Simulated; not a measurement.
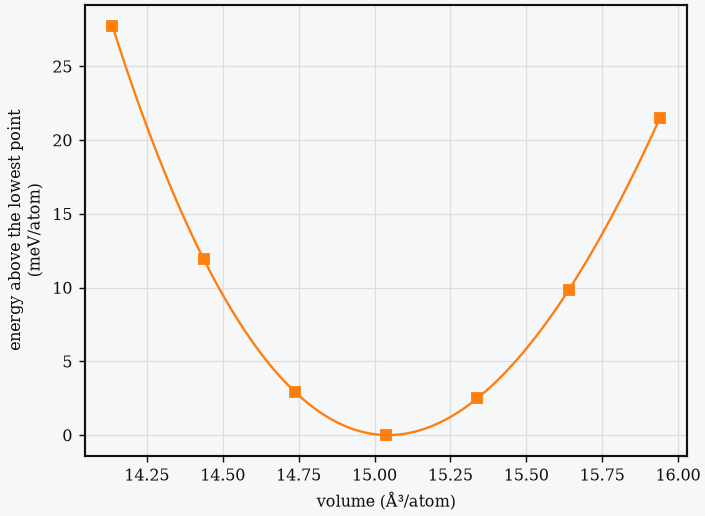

Plotted: energy above the lowest point against volume for PrO, space group Fm-3m (No. 225) (one of a set of cubic test structures, which need not be the stable phase).

How it was computed, with a development build: equation of state of a cubic crystal from periodic Kohn-Sham density functional theory without spin, third-order Birch-Murnaghan fit to the free energies; pressure corrected for the finite basis. Level: PBE.

- structure type: rock salt
- atoms in cell: 2
- space group number: 225
- lattice centring: face-centred primitive
- k mesh: 38×38×38
- occupation method: Fermi–Dirac
- occupation width: 0.06123 eV
- wave cutoff: 420 eV
- datasets: soft-1 PAW
- density tolerance: 1e−07 eV
- bands: 19
- density cutoff ratio: 4
- search for lower states: default

From this curve and the settings, what does the calculation give for the pressure at the same points?

The pressure falls from 10.4 GPa at volume 14.14 Å³/atom to −7.3 GPa at 15.94 Å³/atom, and changes sign near 15.05 Å³/atom.

```
volume (Å³/atom)  pressure (GPa)
           14.14            10.4
           14.44             6.5
           14.74             3.1
           15.04             0.1
           15.34            -2.7
           15.64            -5.1
           15.94            -7.3
```

Keep in mind: open f shell treated without spin.
